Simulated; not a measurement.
System: WS₂.

Calculation: relaxed lattice of one prototype by several density functionals, zero stress, symmetry kept, spin-unpolarised plane waves.

- prototype: 3R (MoS2) bulk
- atoms in cell: 3
- periodic directions: 3

Predict the volume per atom by functional. The cases: r2SCAN+rVV10; PBE-D3(BJ); PBE-D4.

PBE-D3(BJ) gives 17.388 Å³, PBE-D4 17.489 Å³ and r2SCAN+rVV10 18.114 Å³. The lattice constant a, in Å, is 3.172 for r2SCAN+rVV10, 3.158 for PBE-D3(BJ) and 3.159 for PBE-D4. The lattice constant c, in Å, is 18.712 for r2SCAN+rVV10, 18.125 for PBE-D3(BJ) and 18.214 for PBE-D4.

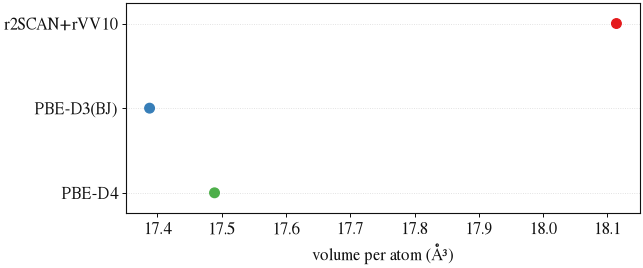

Time and hardware: 3 timed runs behind this (inputs of 3 atoms) needed 19 s to 2.5 min of wall time each, on 2 threads of Arm Neoverse N1. The hosts were shared, and the program was a development build.
